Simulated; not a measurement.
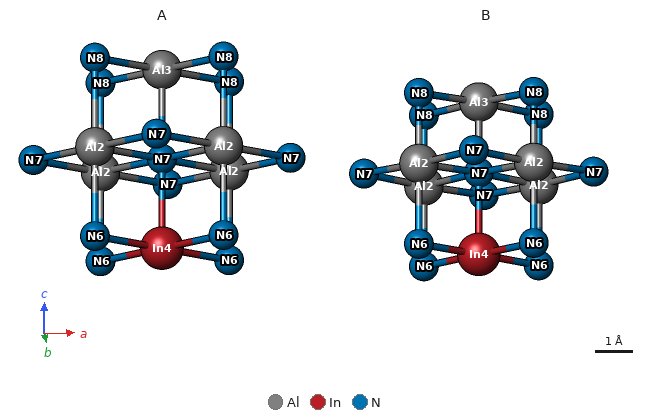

Two geometries of solid Al3In2N5 (a generated structure, set up in I4/mmm) (coarse preliminary run), drawn at one scale. One is the start of a relaxation, the other its converged end. A ball-and-stick model of the atoms within 4.2 Å of the atom that moves most (axes of the conventional cell (2 times the calculation's cell)), seen from a free direction. Lengths and directions refer to the drawn axes.

Computed with DFT PBE, scalar-relativistic, plane waves, PAW. Settings: plane-wave cutoff 420 eV; k-point mesh 8 × 8 × 8; occupations gaussian; smearing width 0.1 eV; no spin polarisation; cell and atoms relaxed; force threshold 0.04 eV/Å; at most 70 steps.

Question: Which geometry has the lower energy?

Answer: Structure B is the relaxed one. The largest moves relative to the cell, 0.14 Å, are those of N7 and N8. N7 goes along +c. By element the largest moves are N 0.14 Å, Al 0.10 Å, In 0.07 Å. The volume changes by −29.3 %, with a = b 3.482 → 3.109 Å (−10.7 %), c 24.624 → 21.848 Å (−11.3 %). Some distances before and after: Al2–N8 2.462 → 1.948 Å, In4–N6 2.462 → 2.198 Å, Al2–N7 2.462 → 2.199 Å, Al2–N6 2.462 → 2.219 Å. The space group stays I4/mmm (No. 139). The energy falls by 644 meV per atom in 5 accepted moves (7 points after the start). Largest force component: 0.76 eV/Å at the start, 0.02 eV/Å at the end. Pressure: −31.71 GPa at the start and −0.36 GPa at the end. The line search rejected the trial step at point 3 of the run, counted from 0. At 1 point the geometry stayed and the basis and grid were re-selected for the new cell (energy shift of 3.2 meV per atom at most each time). The run took 3.2 min on 1 thread of Arm Neoverse V1 (shared host), peak memory 0.56 GiB.
